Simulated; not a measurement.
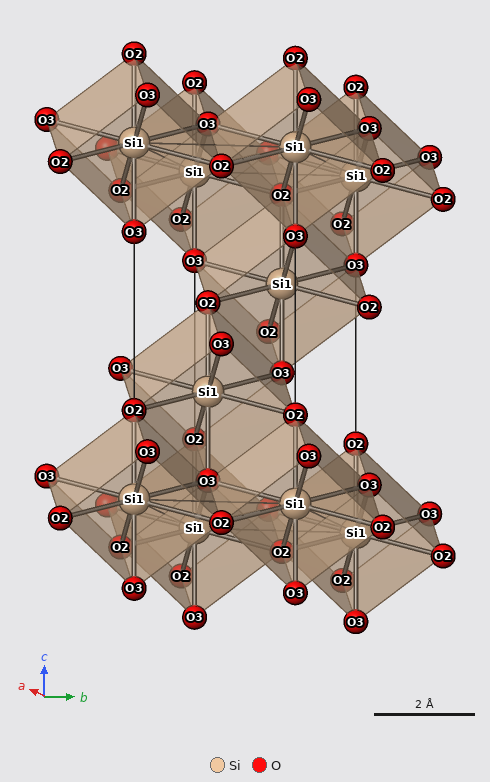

Fig. 1: The input geometry of run A (polyhedral view of the cell 3 times as large as that of the calculation, set on its symmetry axes, seen at an oblique angle; polyhedra are completed across the faces of the cell; atoms are numbered from 1 in the order of the input).

**What a change does: band-structure calculation on SiO2**

System: SiO2 (R-3m, 3 atoms in the cell).
Method of run A: DFT, r2SCAN, plane waves, PAW, no spin polarisation.

The structure was built on a prototype by a generator. The geometry comes from this level: r2SCAN (a point of a series of strains). Text and figures count atoms from 1; the logs count them from 0 in places.

### Input, run A
```yaml
crystal:
  lattice:
    - [-0.1384298646, 2.1818906408, 2.1818906408]
    - [2.1818906408, -0.1384298646, 2.1818906408]
    - [2.1818906408, 2.1818906408, -0.1384298646]
  atoms:
    - { symbol: Si, position: [0.0, 0.0, 0.0] }
    - { symbol: O, position: [0.2494540261, 0.2494540261, 0.2494540261] }
    - { symbol: O, position: [0.7505459739, 0.7505459739, 0.7505459739] }
kpoints:
  mp_grid: { grid: [10, 10, 10] }
  band_path:
    path:
      - [0.0, 0.0, 0.0]
      - [0.5, 0.0, 0.5]
      - [0.625, 0.25, 0.625]
      - [0.375, 0.375, 0.75]
      - [0.5, 0.5, 0.5]
      - [0.5, 0.25, 0.75]
      - [0.0, 0.5, 0.5]
    npoints: 1
hamiltonian:
  xc: r2scan
scf:
  occupations: { method: fixed }
  n_extra_bands: 4
output:
  forces: true
  stress: true
  eigenvalues: true
  write_density: true
  write_potential: true
  elf: true
  volumetric_format: npy
```

Command:
```bash
dft run input.yaml --threads 4 --pin off --max-ram 3686MiB --backend cpu --events-out ev --progress --plain --runs-dir out
```

Hardware: 4 threads of an Arm (aarch64) CPU, shared host.

### Output, shortened to warnings, some set-up lines, iterations and results (run A)
```
Basis set: ecut = 500 eV, 585 PW (Γ), exchange–correlation on 96×96×96 points (64 copies of the dense FFT grid, shifted against one another)
Symmetry: 12 space group operations
k-points: 116 of 1000
Initial density: superposition of atomic densities (neutral atoms: chi_scale 0, normalization atom), corrected by the library's trained network
[...]
SCF iter   1: F=—  HF=-1775.940436 eV  |F-HF|=—  |Δ(HF+E_count)|=         —  Δρ=1.83e-2  dr2=8.09e-2  dr2_τ=2.43e-1  ethr=1.77e-3  ⟨swp⟩=5.3  Hψ=7791  notcnv=0  defer=210
SCF iter   2: F=—  HF=-1776.095695 eV  |F-HF|=—  |Δ(HF+E_count)|=   1.55e-1  Δρ=7.85e-3  dr2=5.14e-3  dr2_τ=2.02e-3  ethr=5.06e-4  ⟨swp⟩=2.2  Hψ=3506  notcnv=0  defer=196
SCF iter   3: F=—  HF=-1776.095875 eV  |F-HF|=—  |Δ(HF+E_count)|=   1.80e-4  Δρ=3.08e-3  dr2=1.06e-3  dr2_τ=8.12e-5  ethr=3.21e-5  ⟨swp⟩=3.0  Hψ=2552  notcnv=0  defer=227
SCF iter   4: F=—  HF=-1776.095866 eV  |F-HF|=—  |Δ(HF+E_count)|=   8.64e-6  Δρ=4.76e-4  dr2=3.77e-5  dr2_τ=3.11e-6  ethr=6.60e-6  ⟨swp⟩=2.1  Hψ=2354  notcnv=0  defer=227
SCF iter   5: F=—  HF=-1776.095858 eV  |F-HF|=—  |Δ(HF+E_count)|=   8.78e-6  Δρ=1.08e-4  dr2=2.08e-6  dr2_τ=1.32e-7  ethr=2.36e-7  ⟨swp⟩=2.2  Hψ=2105  notcnv=0  defer=34
SCF iter   6: F=—  HF=-1776.095858 eV  |F-HF|=—  |Δ(HF+E_count)|=   3.38e-7  Δρ=3.42e-5  dr2=2.20e-7  dr2_τ=7.15e-9  ethr=1.30e-8  ⟨swp⟩=2.3  Hψ=2339  notcnv=0  defer=19
SCF iter   7: F=-1776.095858 eV  HF=-1776.095858 eV  |F-HF|=1.87e-9  |Δ(HF+E_count)|=   6.58e-9  Δρ=5.10e-6  dr2=4.94e-9  dr2_τ=1.56e-10  ethr=6.25e-10  ⟨swp⟩=10.3  Hψ=10450  …
SCF 1 converged in 7 iterations: F = -1776.095858 eV  dr2 = 4.94e-9
NSCF: frozen V_eff on 7 k-points
SCF converged after 7 iterations
Free energy (F): -1776.095858 eV
Harris-Foulkes:  -1776.095858 eV  (|F-HF|=1.87e-9)
Internal energy: -1776.095858 eV  (E = F + TS)
E sigma→0 (E₀):  -1776.095858 eV
Fermi energy:    11.984410 eV
--- Per-component energies (eV) ---
  E_band       = 46.994815
  E_kinetic    = 409.675066
  E_local      = -580.368071  (includes V_loc(G=0)·N_el)
  E_nonlocal   = 114.729228
  E_hartree    = 215.793419
  E_xc         = -201.602395
  E_vxc        = -266.739096  (∫ρ·V_xc dr)
  E_paw        = -840.395586  (= ΣΔE_a)
  E_vpaw       = -77.885057  (= ΣTr[D̂ρ^β])
  E_aug_tail   = 0.002131  (compensation charges beyond the density's cutoff)
  E_vtau       = 15.995605  (kinetic-family band-sum trace: ∫τ·v_τ [+ j·A + Jᵃ·Aᵃ] dr)
  E_ewald      = -893.789336
  E_core_change = -0.140315  (= ΣΔE_core)
  E_smearing   = -0.000000  (= −TS)
  E_closure    = 0.000000  (closes the sum)
  Σ components = -1776.095858   (vs F -1776.095858, Δ=0.00e0)
--- Forces (eV/Å), atoms counted from 1 ---
  atom   1  Si    -0.00000000     0.00000000    -0.00000000
  atom   2  O      0.00004412     0.00004412     0.00004412
  atom   3  O     -0.00004412    -0.00004412    -0.00004412
  max |Σ_I F_I| component: 3.47e-18 eV/Å
--- Stress (GPa, compression-positive) ---
        8.309393      -4.149594      -4.149594
       -4.149594       8.309393      -4.149594
       -4.149594      -4.149594       8.309393
  P = ⅓ Tr σ = 8.3094 GPa (83.094 kbar)
```

The input of run B differs as follows (lines with − go, lines with + come):
```diff
-  xc: r2scan
+  xc: pbe
-  occupations: { method: fixed }
+  occupations: { method: fermi_dirac, width: 0.02 }
-  write_density: true
-  write_potential: true
-  elf: true
-  volumetric_format: npy
```

Predict how the results change.

The total energies belong to different methods, so their difference says nothing on which is more stable or more accurate. The gap on the mesh goes from 3.02 to 2.38 eV. The pressure goes from 8.31 to 18.18 GPa. The largest force goes from 0.000 to 0.096 eV/Å. The functional changes from r2SCAN to PBE. The SCF takes 6 iterations against 7. The default cutoff goes from 500 to 420 eV with the change. The plane waves at Γ go from 585 to 459.

### Output, shortened to warnings, some set-up lines, iterations and results (run B)
```
Basis set: ecut = 420 eV, 459 PW (Γ), exchange–correlation on 48×48×48 points (8 copies of the dense FFT grid, shifted against one another)
Symmetry: 12 space group operations
k-points: 116 of 1000
Initial density: superposition of atomic densities (neutral atoms: chi_scale 0, normalization atom), corrected by the library's trained network
[...]
SCF iter   1: F=—  HF=-1770.266341 eV  |F-HF|=—  |Δ(HF+E_count)|=         —  Δρ=8.11e-3  dr2=1.12e-2  ethr=1.77e-3  ⟨swp⟩=6.2  Hψ=9309  notcnv=0
SCF iter   2: F=—  HF=-1770.263409 eV  |F-HF|=—  |Δ(HF+E_count)|=   2.93e-3  Δρ=2.23e-3  dr2=6.98e-4  ethr=7.00e-5  ⟨swp⟩=2.2  Hψ=2946  notcnv=0
SCF iter   3: F=—  HF=-1770.263372 eV  |F-HF|=—  |Δ(HF+E_count)|=   3.68e-5  Δρ=5.11e-4  dr2=1.71e-5  ethr=4.36e-6  ⟨swp⟩=2.7  Hψ=2642  notcnv=0
SCF iter   4: F=—  HF=-1770.263429 eV  |F-HF|=—  |Δ(HF+E_count)|=   5.71e-5  Δρ=5.00e-5  dr2=1.32e-7  ethr=1.07e-7  ⟨swp⟩=2.6  Hψ=2495  notcnv=0
SCF iter   5: F=-1770.263430 eV  HF=-1770.263430 eV  |F-HF|=3.08e-9  |Δ(HF+E_count)|=   3.39e-7  Δρ=7.96e-6  dr2=8.50e-9  ethr=8.25e-10  ⟨swp⟩=2.0  Hψ=2307  notcnv=0
SCF iter   6: F=-1770.263430 eV  HF=-1770.263430 eV  |F-HF|=7.21e-11  |Δ(HF+E_count)|=  7.66e-10  Δρ=1.11e-6  dr2=1.25e-10  ethr=5.31e-11  ⟨swp⟩=2.0  Hψ=4362  notcnv=0
SCF 1 converged in 6 iterations: F = -1770.263430 eV  dr2 = 1.25e-10
NSCF: frozen V_eff on 7 k-points
SCF converged after 6 iterations
Free energy (F): -1770.263430 eV
Harris-Foulkes:  -1770.263430 eV  (|F-HF|=7.21e-11)
Internal energy: -1770.263430 eV  (E = F + TS)
E sigma→0 (E₀):  -1770.263430 eV
Fermi energy:    13.448247 eV
--- Per-component energies (eV) ---
  E_band       = 57.360042
  E_kinetic    = 407.435696
  E_local      = -578.582488  (includes V_loc(G=0)·N_el)
  E_nonlocal   = 117.354431
  E_hartree    = 213.273865
  E_xc         = -206.099944
  E_vxc        = -240.113074  (∫ρ·V_xc dr)
  E_paw        = -829.860587  (= ΣΔE_a)
  E_vpaw       = -75.287406  (= ΣTr[D̂ρ^β])
  E_aug_tail   = 0.004933  (compensation charges beyond the density's cutoff)
  E_ewald      = -893.789336
  E_smearing   = -0.000000  (= −TS)
  E_closure    = 0.000000  (closes the sum)
  Σ components = -1770.263430   (vs F -1770.263430, Δ=0.00e0)
--- Forces (eV/Å), atoms counted from 1 ---
  atom   1  Si    -0.00000000     0.00000000    -0.00000000
  atom   2  O      0.05547934     0.05547934     0.05547934
  atom   3  O     -0.05547934    -0.05547934    -0.05547934
  max |Σ_I F_I| component: 3.47e-17 eV/Å
--- Stress (GPa, compression-positive) ---
       18.183073      -3.309620      -3.309620
       -3.309620      18.183073      -3.309620
       -3.309620      -3.309620      18.183073
  P = ⅓ Tr σ = 18.1831 GPa (181.831 kbar)
```

### The two runs side by side

| quantity | run A | run B |
| --- | --- | --- |
| outcome | converged | converged |
| free energy per atom (eV) | −592.0320 | −590.0878 |
| gap on the mesh (eV) | 3.02 | 2.38 |
| pressure (GPa) | 8.31 | 18.18 |
| largest force (eV/Å) | 0.000 | 0.096 |
| SCF iterations | 7 | 6 |
| irreducible k-points | 116 | 116 |
| plane waves at Γ | 585 | 459 |
| wall time (shared host) | 3 s | 1.5 s |

For run A: The cell is under a pressure of 8.3 GPa at this level, so it is not at its volume of zero pressure. For run B: The cell is under a pressure of 18.2 GPa at this level, so it is not at its volume of zero pressure.
